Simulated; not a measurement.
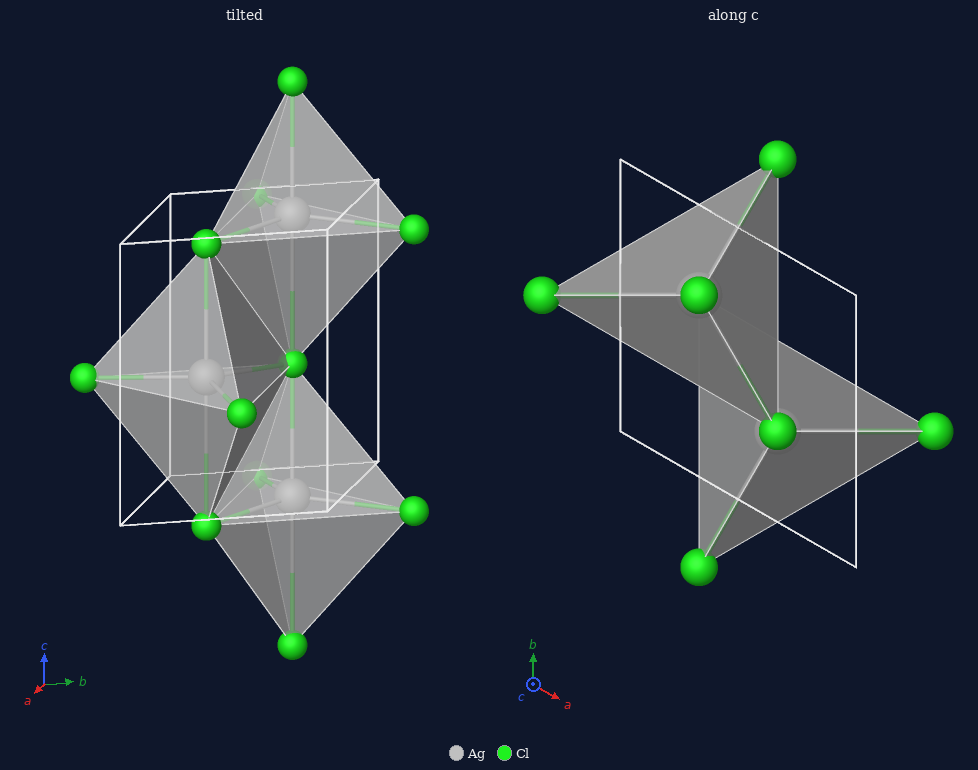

Shown here is a polyhedral view of the crystal, taken slightly off an axis and along the c axis. The frame is the conventional unit cell; atoms at its boundary are shown with their periodic copies. A few atoms beyond the faces are included.

AgCl, space group P6_3mc (No. 186), a = 4.520 Å, b = 4.520 Å, c = 6.053 Å, α = 90.00°, β = 90.00°, γ = 120.00°. Its origin is a structure type filled with these elements by a generator (whether the compound takes this form wasn't checked). The cell was then strained or its atoms displaced on purpose. A calculation with the program used it as input.

This one geometry was computed with an electronic-structure code (DFT, plane waves, PAW) at three levels of theory: PBE, HSE06 and r2SCAN. It was relaxed with r2SCAN and then strained.

> How does the band gap change with the level of theory?

PBE: a gap of 1.33 eV, direct; r2SCAN: a gap of 1.76 eV, direct; HSE06: a gap of 2.81 eV, direct.

> Collect the results in a table.

| level | cutoff (eV) | k-mesh of the run's cell | gap (eV) | pressure (GPa) |
| --- | --- | --- | --- | --- |
| PBE | 420 | 6×6×4 | 1.33 | -0.3 |
| HSE06 | 420 | 6×6×4 | 2.81 | -0.4 |
| r2SCAN | 500 | 6×6×4 | 1.76 | -1.5 |

Gaps are taken on the k-mesh, the band path or extra points of each run.

Wall-clock times with 4 atoms in the input: PBE single point, 2.5 s; r2SCAN single point, 5.3 s; HSE06 single point, 89 s. They ran on 4 threads (processor not recorded). This isn't a like-for-like benchmark. The program was a development build.
